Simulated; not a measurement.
System: Lu (space group Fm-3m).

Computed with an electronic-structure code: plane-wave DFT, scalar-relativistic PAW made under PBE with cores redone for the functional, no dispersion; the given relaxed cell is scaled uniformly, energy at zero smearing counts from the unscaled cell, pressure at the given Fermi-Dirac smearing is positive in compression. All runs: no spin polarisation.

| setting | value |
| --- | --- |
| wave cutoff | 420 eV |
| smearing width | 0.1 eV |

Settings that differ: RPBE: k mesh 12×12×12; LDA: k mesh 13×13×13; V(given) differs: RPBE 30.60 Å³/atom, LDA 25.62 Å³/atom.

Describe the result: the energy change per atom against V/V(given), with one curve for each functional. The cases: RPBE; LDA.

The fitted equilibrium volumes, smallest first, are LDA 25.50, RPBE 30.50 Å³/atom. The fitted bulk moduli, smallest first, are RPBE 38.6, LDA 53.7 GPa.

RPBE:
| V/V(given) | energy change per atom (meV) |
| --- | --- |
| 0.88 | 59.57 |
| 0.92 | 24.18 |
| 0.96 | 5.20 |
| 1.00 | 0.00 |
| 1.04 | 6.39 |
| 1.08 | 22.70 |
| 1.12 | 47.60 |

LDA:
| V/V(given) | energy change per atom (meV) |
| --- | --- |
| 0.88 | 69.26 |
| 0.92 | 27.63 |
| 0.96 | 5.65 |
| 1.00 | 0.00 |
| 1.04 | 7.94 |
| 1.08 | 27.15 |
| 1.12 | 55.67 |

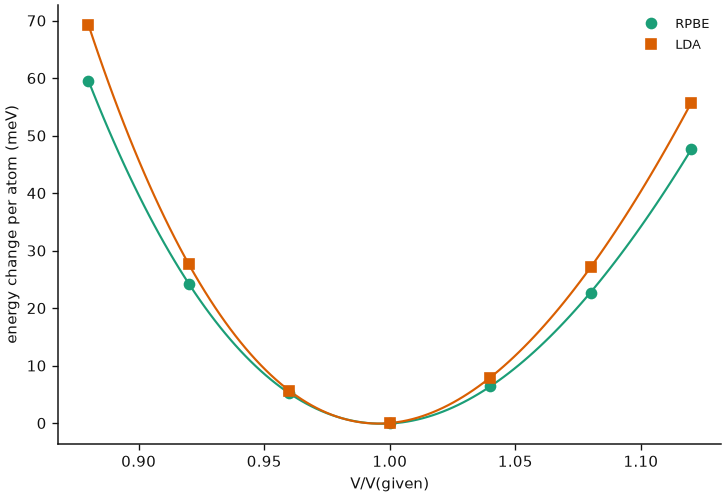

Cost: 14 timed runs behind this needed 1.2 to 2.1 s of wall time each (median 1.3 s), on 2 threads of Arm Neoverse V2 (where recorded). Some hosts were shared, so the times are rough. The program was a development build.
